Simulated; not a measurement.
# CoO (P-6m2): reference runs

Reference runs on CoO: the cell as given and a disturbed copy.

Program: an electronic-structure code. These are calculated values, not measurements. Logs are shortened: lines on timing, memory, paths and dates and some standing lists are left out, and cuts for length are marked.

## Step 1: The crystal as given

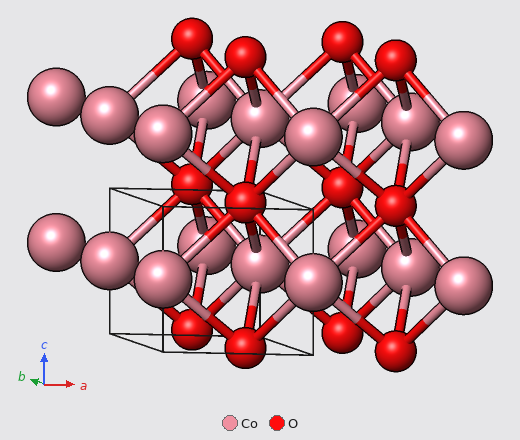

The structure, seen slightly off an axis (cobalt pink, oxygen red).

The cell was built by a generator and needn't be a form met in nature.

## Step 2: Single point, PBE, collinear spin, ferromagnetic start

File input.yaml:

```yaml
crystal:
  lattice:
    - [2.82845, 0.0, 0.0]
    - [-1.41423, 2.44951, 0.0]
    - [0.0, 0.0, 2.72172]
  atoms:
    - { symbol: Co, position: [0.0, 0.0, 0.5], spin: 2.0 }
    - { symbol: O, position: [0.66667, 0.33333, 0.0] }
hamiltonian:
  xc: pbe
  pseudopotentials: { kind: paw }
magnetization:
  spin_polarized: true
kpoints:
  mp_grid: { grid: [11, 11, 10] }
scf:
  occupations: { method: fermi_dirac, width: 0.05 }
output:
  forces: true
  stress: true
  eigenvalues: true
```

Potentials or basis: built-in PAW.

Launch:

```sh
dft run input.yaml --threads 2 --pin off --max-ram 5632MiB --backend cpu --events-out ev --progress --plain --runs-dir out
```

Output:

```text
Warning: the atoms were moved onto the symmetric positions of the space group found under crystal.symmetry.tolerance 1.0e-5 (fractional; no operation is sought that the atoms, as they stand in a round, miss by more than twice it, and no atom is moved by as much as it), and the run uses the moved positions. Before a round's move an operation carried an atom to 1.41e-5 Å from where it should land, the largest such distance. Atom 1 (counting from 0) moved farthest, by 1.63e-5 Å; the longest move in fractions of the cell, of whichever atom, is 0.47 of the tolerance, in 1 round. To run the atoms as typed, lower crystal.symmetry.tolerance until the operations that they miss are no longer found, or set crystal.symmetry.detect: false (a key that needs symmetry detection or time reversal refuses this as the deck is read). The positions used, in the order of the run's atom list: position: [5.5510939473021013e-17, -1.8503646491007004e-17, 0.5]; position: [0.6666666666666667, 0.3333333333333333, 0.0]; The lattice was moved too: crystal.lattice keeps the space group found at crystal.symmetry.tolerance 1.0e-5 only nearly: the operation that it misses by the most changes a squared length by the fraction 4.08e-6. The run uses the lattice that is a stretch of the typed one, with no rotation, onto the one that keeps every operation to a double's rounding (on a very oblique basis the stretch itself rounds by more); the deck's lattice vector that moved farthest moved by 2.90e-6 Å. To run the lattice as typed, set crystal.symmetry.tolerance under 1.72e-6, the least fraction by which an operation that the lattice misses changes a squared length (the same key also sets how far an atom may lie from its image, so lowering it can lose operations that the atoms keep only within it), or set crystal.symmetry.detect: false, as for the atoms. crystal.lattice made exact, in Å and degrees: [[2.8284502578841653, 2.886751346032116e-6, 0.0], [-1.4142276289420825, 2.449508333292661, 0.0], [0.0, 0.0, 2.72172]]. Pasted over the deck's crystal.lattice, beside positions in fractional coordinates, it runs the same cell (given as lengths and angles, that cell in the form's own orientation, a rigid turn of the misfit's size from the one run here, for which a checkpoint.post_process_only pass over this run's state can be refused: where this run relaxes nothing, give such a pass this deck's own crystal.lattice, as typed; behind a relaxation, as crystal.lattice, the state's own cell, identity.cell in its checkpoint.json), and a matrix so pasted ends this notice, except on a very skew basis of the lattice, where the rounding of the pasted numbers themselves can read as a misfit: the cell is then moved again, and that move is told again. The lattice as run is in this notice's lattice.as_run_ang field (Run.prep()["deck_notices"] in Python, the deck_notice line of an events file, deck_notices of dft run --dry-run=json, or deck_notices in record.json in the deck's checkpoint.write directory).
Warning: RAYON_NUM_THREADS=2 ignored (pool sized by the plan → 2); use --threads N
Engine: dft, x86_64-unknown-linux-gnu
Pseudopotentials: kind: paw
Pseudopotential: Co, paw, valence charge 17, recommended cutoff 420 eV (normal), Co.paw
Pseudopotential: O, paw, valence charge 6, recommended cutoff 420 eV (normal), O.paw
Functional definition: PBE
  parameter kappa = 0.804
  parameter beta = 0.06672455060314922
  exchange = pbe_x(kappa = kappa, mu = beta*pi^2/3)
  correlation = pbe_c(beta = beta)
Crystal: 2 atoms, lattice volume = 18.857 Å³
Basis set: ecut = 420 eV, 381 PW (Γ), exchange–correlation on 40×40×40 points (8 copies of the dense FFT grid, shifted against one another)
Bands: 17, of which v1, the nominal top of the filled ones, is band 12 counted from 1 (11 counted from 0)
Symmetry: 12 space group operations
Space group: P-6m2 (ITA 187), of the structure as read, at distance tolerance 2.7e-5 Å
Magnetic group: BNS 187.209 (UNI 1439), of the structure as read, at distance tolerance 2.7e-5 Å
k-points: 96 of 1210 (time reversal used)
Non-local potential: Co, projectors of the file, l = 0: 3, l = 1: 2, l = 2: 3, l = 3: 1
Non-local potential: O, projectors of the file, l = 0: 2, l = 1: 2, l = 2: 1
PAW form: soft (Blöchl's): semilocal exchange-correlation on the pseudo side does not see the compensation charge
PAW one-centre angular grid: Co, 590 points (default); XC on 64 Gauss nodes
PAW one-centre angular grid: O, 110 points (default); XC on 64 Gauss nodes
Initial density: superposition of atomic densities (chi_scale 0.1, normalization cell, long waves kept (reshape's long-wave potential 0.00 eV rms))
Starting moments: Σ|m| = 2 μB on 1 of 2 sites
Initial wavefunctions: pseudopotential atomic-orbital guess
Functional: x = pbe(κ = 0.804, μ = 0.2195149727645171), c = pbe(β = 0.06672455060314922)
SCF iter   1: F=—  HF=-5690.886224 eV  |F-HF|=—  |Δ(HF+E_count)|=         —  Δρ=1.11e-1 (↑1.11e-1 ↓9.93e-2)  dr2=6.28e0  dr2_m=1.14e-1  M=2.102 μB ∫|m|=2.107 μB  β_m=0.30  ethr=3.10e-3  ⟨swp⟩=5.6  Hψ=14270  notcnv=0
Mixer restart at iter 1: flushing history
preconditioner: auto → none  [metal: Δε(μ)=0.006 eV  Ē_g=13.664 eV  σ=0.050 eV  W_gap=0.03  n_scr=8 (ndim 8)  ℏωp=33.1 eV  f_vac=0.000  D(μ)=5.08/eV (n_scr^D=108)  sad-step TF]
SCF iter   2: F=—  HF=-5691.786294 eV  |F-HF|=—  |Δ(HF+E_count)|=   9.00e-1  Δρ=1.05e-1 (↑1.05e-1 ↓8.74e-2)  dr2=3.52e-1  dr2_m=1.51e0  M=2.920 μB ∫|m|=2.933 μB  β_m=0.35  ethr=3.10e-3  ⟨swp⟩=3.1  Hψ=8248  notcnv=0  defer=32
SCF iter   3: F=—  HF=-5691.978756 eV  |F-HF|=—  |Δ(HF+E_count)|=   1.92e-1  Δρ=8.69e-2 (↑6.57e-2 ↓8.69e-2)  dr2=1.28e-1  dr2_m=9.42e-1  M=3.000 μB ∫|m|=3.022 μB  β_m=0.58  ethr=1.53e-3  ⟨swp⟩=2.0  Hψ=5699  notcnv=0  defer=32
SCF iter   4: F=—  HF=-5691.930032 eV  |F-HF|=—  |Δ(HF+E_count)|=         —  Δρ=3.75e-2 (↑3.67e-2 ↓3.75e-2)  dr2=9.65e-3  dr2_m=2.34e-1  M=2.999 μB ∫|m|=3.036 μB  β_m=0.68  ethr=5.55e-4  ⟨swp⟩=2.1  Hψ=6083  notcnv=0  defer=30
Mixer restart at iter 4: flushing history
SCF iter   5: F=—  HF=-5691.975708 eV  |F-HF|=—  |Δ(HF+E_count)|=   4.57e-2  Δρ=1.85e-2 (↑1.33e-2 ↓1.85e-2)  dr2=2.69e-2  dr2_m=3.59e-2  M=3.000 μB ∫|m|=3.046 μB  β_m=0.84  ethr=4.20e-5  ⟨swp⟩=2.2  Hψ=6166  notcnv=0  defer=31
SCF iter   6: F=—  HF=-5692.035801 eV  |F-HF|=—  |Δ(HF+E_count)|=   6.01e-2  Δρ=2.43e-2 (↑1.78e-2 ↓2.43e-2)  dr2=2.09e-1  dr2_m=3.28e-3  M=3.000 μB ∫|m|=3.047 μB  β_m=0.59  ethr=4.20e-5  ⟨swp⟩=3.0  Hψ=8572  notcnv=0  defer=52  recentre
SCF iter   7: F=—  HF=-5691.996424 eV  |F-HF|=—  |Δ(HF+E_count)|=   3.94e-2  Δρ=3.13e-3 (↑1.64e-3 ↓3.13e-3)  dr2=1.58e-3  dr2_m=2.43e-4  M=3.000 μB ∫|m|=3.052 μB  β_m=0.57  ethr=4.20e-5  ⟨swp⟩=3.0  Hψ=7523  notcnv=0  defer=53
SCF iter   8: F=—  HF=-5691.996476 eV  |F-HF|=—  |Δ(HF+E_count)|=   5.21e-5  Δρ=1.75e-3 (↑4.59e-4 ↓1.75e-3)  dr2=1.40e-4  dr2_m=1.34e-4  M=3.000 μB ∫|m|=3.052 μB  β_m=0.79  ethr=6.87e-6  ⟨swp⟩=2.6  Hψ=6336  notcnv=0  defer=53
SCF iter   9: F=—  HF=-5691.996984 eV  |F-HF|=—  |Δ(HF+E_count)|=   5.08e-4  Δρ=5.47e-4 (↑2.83e-4 ↓5.47e-4)  dr2=1.44e-5  dr2_m=2.08e-5  M=3.000 μB ∫|m|=3.052 μB  β_m=0.89  ethr=6.09e-7  ⟨swp⟩=2.0  Hψ=5506  notcnv=0  defer=53
SCF iter  10: F=—  HF=-5691.997022 eV  |F-HF|=—  |Δ(HF+E_count)|=   3.81e-5  Δρ=9.99e-5 (↑4.95e-5 ↓9.99e-5)  dr2=1.09e-6  dr2_m=4.65e-7  M=3.000 μB ∫|m|=3.052 μB  β_m=0.95  ethr=6.26e-8  ⟨swp⟩=2.0  Hψ=5557  notcnv=0  defer=54
SCF iter  11: F=—  HF=-5691.997023 eV  |F-HF|=—  |Δ(HF+E_count)|=   3.11e-7  Δρ=2.16e-5 (↑5.77e-6 ↓2.16e-5)  dr2=8.07e-8  dr2_m=1.61e-8  M=3.000 μB ∫|m|=3.052 μB  β_m=0.97  ethr=4.73e-9  ⟨swp⟩=2.7  Hψ=5400  notcnv=0  defer=54
SCF iter  12: F=-5691.997023 eV  HF=-5691.997023 eV  |F-HF|=2.79e-9  |Δ(HF+E_count)|=   3.33e-8  Δρ=3.62e-6 (↑2.94e-6 ↓3.62e-6)  dr2=3.23e-9  dr2_m=3.92e-10  M=3.000 μB ∫|m|=3.052 μB  ethr=3.51e-10  ⟨swp⟩=3.4  Hψ=11890  notcnv=0
SCF 1 converged in 12 iterations: F = -5691.997023 eV  dr2 = 3.23e-9
SCF converged after 12 iterations
Magnetization: 2.9999 μB (13.0000 up, 10.0000 down)
Absolute magnetization: 3.0517 μB (∫|ρ↑−ρ↓|, with the PAW one-centre terms)
Spin contamination: 0.0117 ħ² per cell (⟨S²⟩ above its minimum at these occupations)
Per-site moments (μB) at R_I (Å): [(2.502680011560979, 0.8768560757837129), (0.421713036358773, 0.8768560757837129)]
Free energy (F): -5691.997023 eV
Harris-Foulkes:  -5691.997023 eV  (|F-HF|=2.79e-9)
Internal energy: -5691.970093 eV  (E = F + TS)
E sigma→0 (E₀):  -5691.983558 eV
Entropy (-TS):   -0.026930 eV (-13.465 meV/atom)
Fermi energy:    14.364056 eV
--- Per-component energies (eV) ---
  E_band       = -300.141438
  E_kinetic    = 618.212437
  E_local      = -3417.620818  (includes V_loc(G=0)·N_el)
  E_nonlocal   = 512.001500
  E_hartree    = 1404.169186
  E_xc         = -229.093315
  E_vxc        = -294.464770  (∫ρ·V_xc dr)
  E_paw        = -1675.542523  (= ΣΔE_a)
  E_vpaw       = -526.606597  (= ΣTr[D̂ρ^β])
  E_aug_tail   = 0.002332  (compensation charges beyond the density's cutoff)
  E_ewald      = -2904.098891
  E_smearing   = -0.026930  (= −TS)
  E_closure    = 0.000000  (closes the sum)
  Σ components = -5691.997023   (vs F -5691.997023, Δ=0.00e0)
--- Forces (eV/Å), atoms counted from 1 ---
  atom   1  Co    -0.00000000    -0.00000000     0.00000000
  atom   2  O      0.00000000    -0.00000000     0.00000000
  max |Σ_I F_I| component: 6.01e-17 eV/Å
--- Stress (GPa, compression-positive) ---
        0.100848      -0.000000      -0.000000
        0.000000       0.100848       0.000000
       -0.000000       0.000000       0.001047
  P = ⅓ Tr σ = 0.0676 GPa (0.676 kbar)
--- Band table (eV; the first three rows and the last of 192) ---
  k-point 0 ↑: bands = ["-82.8556", "-46.2933", "-45.9954", "-45.9954", "-6.2375", "9.3225", "9.3225", "9.9557", "10.6279", "11.4103", "11.4103", "13.3117", "13.3117", "14.9649", "28.9321", "30.3388", "30.3388"]
  k-point 1 ↑: bands = ["-82.8551", "-46.2995", "-45.9949", "-45.9949", "-6.1491", "9.2776", "9.3674", "9.3674", "10.8369", "11.3229", "11.3229", "13.3268", "13.3268", "15.5086", "28.3932", "30.5820", "30.5820"]
  k-point 2 ↑: bands = ["-82.8536", "-46.3155", "-45.9935", "-45.9935", "-5.9063", "7.9970", "9.4775", "9.4775", "11.1418", "11.1418", "11.2057", "13.3250", "13.3250", "16.6782", "26.8977", "31.3036", "31.3036"]
  k-point 95 ↓: bands = ["-79.7682", "-43.1765", "-43.1227", "-43.1097", "-3.6509", "7.9356", "8.1810", "9.5998", "13.2467", "14.4446", "14.7244", "15.4152", "16.6792", "20.5301", "23.2868", "26.8841", "28.8163"]
```

Run time: 2.9 s. Hardware: 2 threads of Intel Xeon 6975P-C (Granite Rapids), shared host; peak memory 0.43 GiB.

What came out:

```
Free energy            : -5691.9970 eV
Pressure               : 0.1 GPa
Band gap on the k mesh : none (metal or under the smearing width)
Net moment             : 3.00 μB per cell
Absolute moment        : 3.05 μB per cell
Site moments           : Co +2.50; O +0.42 μB
```

Caveat: the pressure holds a Pulay correction of +0.7 GPa for the finite cutoff; a cell with one magnetic atom can't hold antiferromagnetic order, which such compounds often take; semilocal functionals often make such compounds metallic where correlation or magnetic order opens a gap, which also shifts bond lengths. With open d or f shells a metallic result of PBE can be an artefact of self-interaction; +U or a hybrid may open a gap.

## Step 3: Single point, PBE, collinear spin, ferromagnetic start (atoms moved at random, drawn with an rms of 0.05 Å)

Changes to input.yaml since step 2:

```diff
@@ -6,4 +6,4 @@
   atoms:
-    - { symbol: Co, position: [0.0, 0.0, 0.5], spin: 2.0 }
-    - { symbol: O, position: [0.66667, 0.33333, 0.0] }
+    - { symbol: Co, position: [0.032635, 0.032558, 0.505016], spin: 2.0 }
+    - { symbol: O, position: [0.656558, 0.331792, -0.003967] }
 hamiltonian:
```

Potentials or basis: built-in PAW.

Launch:

```sh
dft run input.yaml --threads 2 --pin off --max-ram 5632MiB --backend cpu --events-out ev --progress --plain --runs-dir out
```

Output:

```text
Warning: RAYON_NUM_THREADS=2 ignored (pool sized by the plan → 2); use --threads N
[... 9 set-up lines as earlier in the session ...]
Crystal: 2 atoms, lattice volume = 18.857 Å³
Basis set: ecut = 420 eV, 381 PW (Γ), exchange–correlation on 40×40×40 points (8 copies of the dense FFT grid, shifted against one another)
Bands: 17, of which v1, the nominal top of the filled ones, is band 12 counted from 1 (11 counted from 0)
Symmetry: 1 space group operations
Space group: P1 (ITA 1), of the structure as read, at distance tolerance 2.7e-5 Å
Magnetic group: BNS 1.1 (UNI 1), of the structure as read, at distance tolerance 2.7e-5 Å
k-points: 606 of 1210 (time reversal used)
[... 4 set-up lines as earlier in the session ...]
[... 23 lines left out ...]
SCF 1 converged in 15 iterations: F = -5691.977138 eV  dr2 = 3.17e-9
SCF converged after 15 iterations
Magnetization: 2.9997 μB (12.9999 up, 10.0001 down)
Absolute magnetization: 3.0495 μB (∫|ρ↑−ρ↓|, with the PAW one-centre terms)
Spin contamination: 0.0116 ħ² per cell (⟨S²⟩ above its minimum at these occupations)
Per-site moments (μB) at R_I (Å): [(2.467880808916366, 0.8375886552706663), (0.4153941498618037, 0.8375886552706663)]
Free energy (F): -5691.977138 eV
Harris-Foulkes:  -5691.977138 eV  (|F-HF|=1.80e-9)
Internal energy: -5691.953262 eV  (E = F + TS)
E sigma→0 (E₀):  -5691.965200 eV
Entropy (-TS):   -0.023876 eV (-11.938 meV/atom)
Fermi energy:    14.360231 eV
--- Per-component energies (eV) ---
  E_band       = -300.290160
  E_kinetic    = 618.443009
  E_local      = -3421.104206  (includes V_loc(G=0)·N_el)
  E_nonlocal   = 511.980218
  E_hartree    = 1405.784938
  E_xc         = -229.149553
  E_vxc        = -294.539689  (∫ρ·V_xc dr)
  E_paw        = -1675.567043  (= ΣΔE_a)
  E_vpaw       = -526.640886  (= ΣTr[D̂ρ^β])
  E_aug_tail   = 0.002449  (compensation charges beyond the density's cutoff)
  E_ewald      = -2902.343075
  E_smearing   = -0.023876  (= −TS)
  E_closure    = 0.000000  (closes the sum)
  Σ components = -5691.977138   (vs F -5691.977138, Δ=0.00e0)
--- Forces (eV/Å), atoms counted from 1 ---
  atom   1  Co    -0.24954827    -0.26781398    -0.06054264
  atom   2  O      0.24954217     0.26780749     0.06048380
  max |Σ_I F_I| component: 5.88e-5 eV/Å
--- Stress (GPa, compression-positive) ---
        1.810362       0.679107       0.393174
        0.678986       0.539174       0.343990
        0.393146       0.344025       1.496420
  P = ⅓ Tr σ = 1.2820 GPa (12.820 kbar)
--- Band table (eV; the first three rows and the last of 1212) ---
  k-point 0 ↑: bands = ["-82.8593", "-46.2904", "-46.0379", "-45.9679", "-6.2491", "9.2117", "9.3924", "9.9597", "10.5201", "11.4335", "11.5193", "13.1303", "13.4094", "15.0103", "28.9178", "30.0563", "30.7510"]
  k-point 1 ↑: bands = ["-82.8588", "-46.2965", "-46.0374", "-45.9674", "-6.1606", "9.1560", "9.2903", "9.5127", "10.7494", "11.3406", "11.4177", "13.2308", "13.3678", "15.5458", "28.3857", "30.3247", "30.9444"]
  k-point 2 ↑: bands = ["-82.8573", "-46.3126", "-46.0359", "-45.9661", "-5.9179", "7.9567", "9.4259", "9.4940", "11.0232", "11.1852", "11.3148", "13.2255", "13.4030", "16.7082", "26.8931", "31.1232", "31.5745"]
  k-point 605 ↓: bands = ["-79.7786", "-43.1374", "-43.1156", "-43.1062", "-4.3444", "7.0774", "9.9990", "10.5868", "12.4087", "14.1858", "14.5226", "14.8607", "16.1325", "20.5978", "24.3761", "29.0348", "31.1701"]
```

Run time: 19 s. Hardware: 2 threads of Intel Xeon 6975P-C (Granite Rapids), shared host; peak memory 0.78 GiB.

Results:

```yaml
Free_energy: -5691.9771 eV
Pressure: 1.3 GPa
Largest_force: 0.371 eV/Å
Band_gap_on_the_k_mesh: none (metal or under the smearing width)
Net_moment: 3.00 μB per cell
Absolute_moment: 3.05 μB per cell
Site_moments: Co +2.47; O +0.42 μB
```

Forces on the atoms (eV/Å):
```
Co  -0.250 -0.268 -0.061
O    0.250  0.268  0.060
```

Caveat: the pressure holds a Pulay correction of +0.7 GPa for the finite cutoff; a cell with one magnetic atom can't hold antiferromagnetic order, which such compounds often take; semilocal functionals often make such compounds metallic where correlation or magnetic order opens a gap, which also shifts bond lengths.
